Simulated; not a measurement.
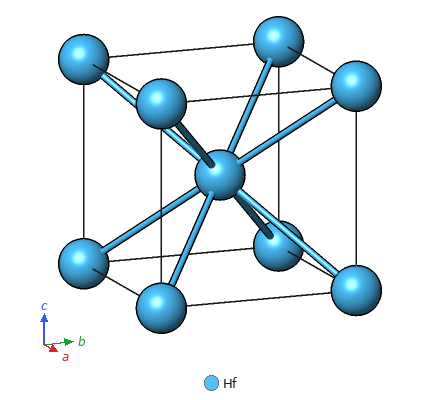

Hf (Im-3m, No. 229): the end point of a relaxation with the program, DFT, RPBE, plane waves (420 eV) with PAW, scalar-relativistic; the starting structure was generated, so it need not be a known form of this composition.

```cif
data_structure
_symmetry_space_group_name_H-M 'Im-3m'
_symmetry_Int_Tables_number 229
_cell_length_a 3.5838
_cell_length_b 3.5838
_cell_length_c 3.5838
_cell_angle_alpha 90.000
_cell_angle_beta 90.000
_cell_angle_gamma 90.000
_cell_volume 46.03
loop_
_atom_site_label
_atom_site_type_symbol
_atom_site_symmetry_multiplicity
_atom_site_Wyckoff_symbol
_atom_site_fract_x
_atom_site_fract_y
_atom_site_fract_z
_atom_site_occupancy
Hf1 Hf 2 a 0.00000 0.00000 0.00000 1
```

**What will a HAADF-like image along [210] show? The image is simulated as a sum over atoms of Z^1.7, blurred by a 0.75 Å probe (no channelling). The probe carries 15 % of its weight in a tail 2.5 times as wide. The display is stretched by a gamma of 0.8; percentages refer to the linear signal. Shot noise was added.**

The columns repeat on a centred rectangular net of 1.60 × 3.58 Å (plane group c2mm). All columns are alike (Hf). The shortest distance between visible columns is 1.60 Å in projection. Along the beam the structure repeats every 8.01 Å (by the cell; the image doesn't show it).

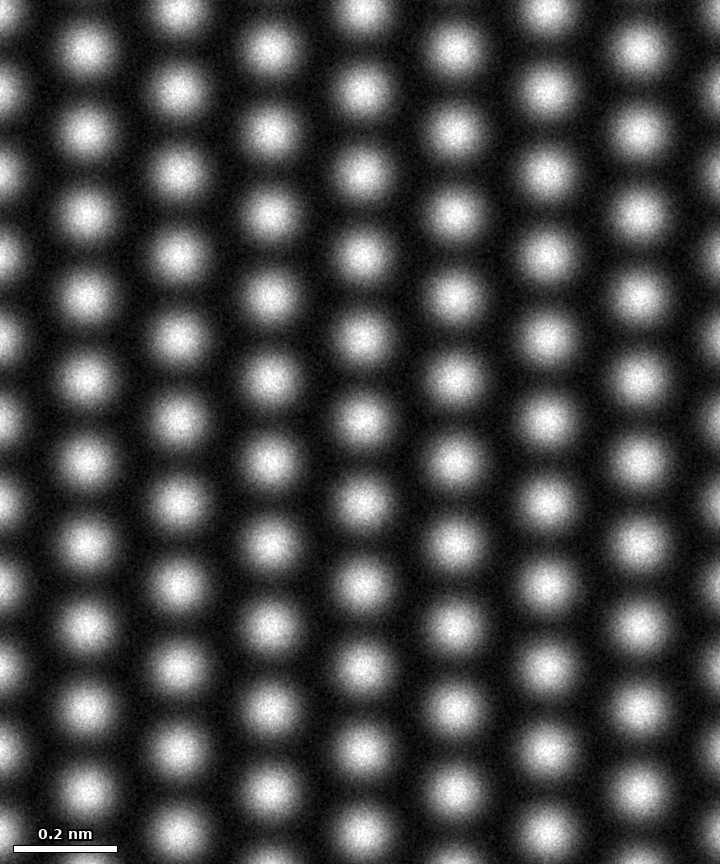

The simulated image.

The RPBE relaxation behind this needed 5.2 s of wall time on 2 threads of Arm Neoverse V1. The host was shared, and the program was a development build.
